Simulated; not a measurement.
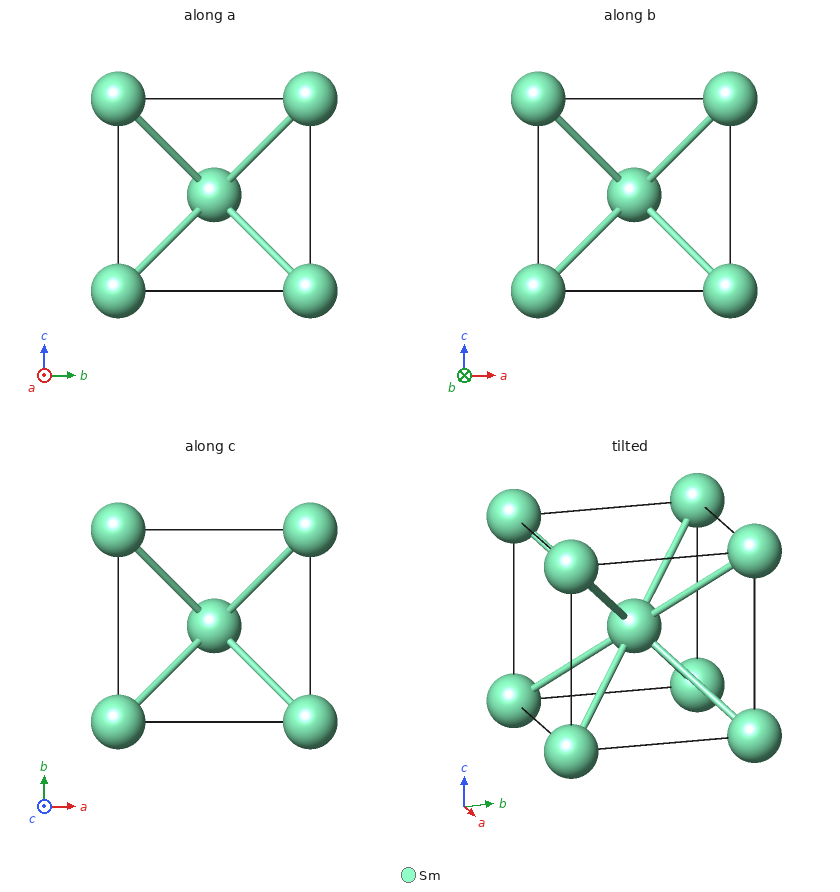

Crystal structure, ball-and-stick style, seen along the a axis, along the b axis, along the c axis and slightly off an axis. The lines enclose the conventional unit cell; boundary atoms appear with their images.

Lattice parameters: a = 4.3860 Å, b = 4.3860 Å, c = 4.3860 Å, α = 90.000°, β = 90.000°, γ = 90.000°.

**Express the structure as a CIF in P1 with every atom of the cell.**

```cif
data_structure
_symmetry_space_group_name_H-M 'P 1'
_symmetry_Int_Tables_number 1
_cell_length_a 4.3860
_cell_length_b 4.3860
_cell_length_c 4.3860
_cell_angle_alpha 90.000
_cell_angle_beta 90.000
_cell_angle_gamma 90.000
_cell_volume 84.37
loop_
_atom_site_label
_atom_site_type_symbol
_atom_site_fract_x
_atom_site_fract_y
_atom_site_fract_z
_atom_site_occupancy
Sm1 Sm 0.0000 0.0000 0.0000 1
Sm2 Sm 0.5000 0.5000 0.5000 1
```

Its origin is a structure type filled with this element by a generator (whether the element takes this form wasn't checked). The cell was then set to another volume. It was set up as input for a calculation with the program.

The r2SCAN single point behind this was stopped at its time limit after 4.3 min of wall time on 2 threads (processor not recorded). The program was a development build.
